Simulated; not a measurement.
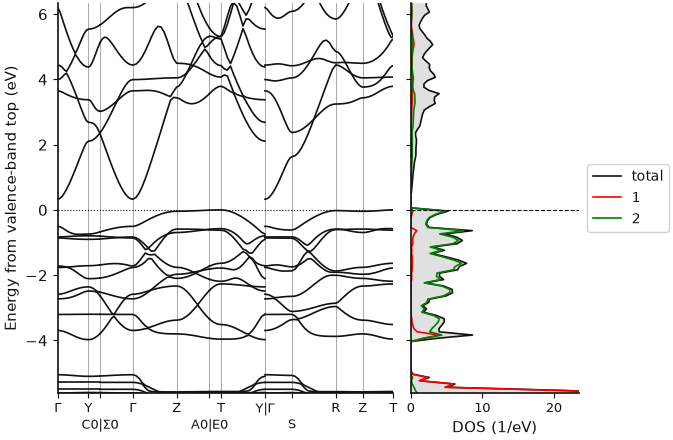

Band structure and density of states. Energies are counted from the top of the valence band. The partial curves are projected on Löwdin-orthogonalised atomic shells; they sum to less than the total at higher energies, where shells without a projector contribute.

Structure: Mg$_{2}$ZnO$_{3}$, space group Cmmm, 6 atoms in the cell.

DFT PBE, scalar-relativistic, plane waves, PAW, no spin polarisation, 6×6×10 k mesh, 420 eV cutoff.

Q: Assign each number in the legend. The candidates: O, Zn.

A: 1 is Zn; 2 is O.

Q: What does the band structure say about the gap?

A: The material is gapped. The gap along this path is 0.33 eV and indirect, from the valence-band top at T to the conduction-band bottom at Γ; the smallest direct gap is 0.83 eV, at Γ.

The structure is an invented one, so it need not be a known or stable phase.

Time and hardware: the PBE single point behind this (6 atoms in its input) took 2.7 min of wall time on one thread of Intel Xeon at 2.7 GHz, with a peak memory of 0.86 GiB. The host was shared with other jobs. The program was a development build.
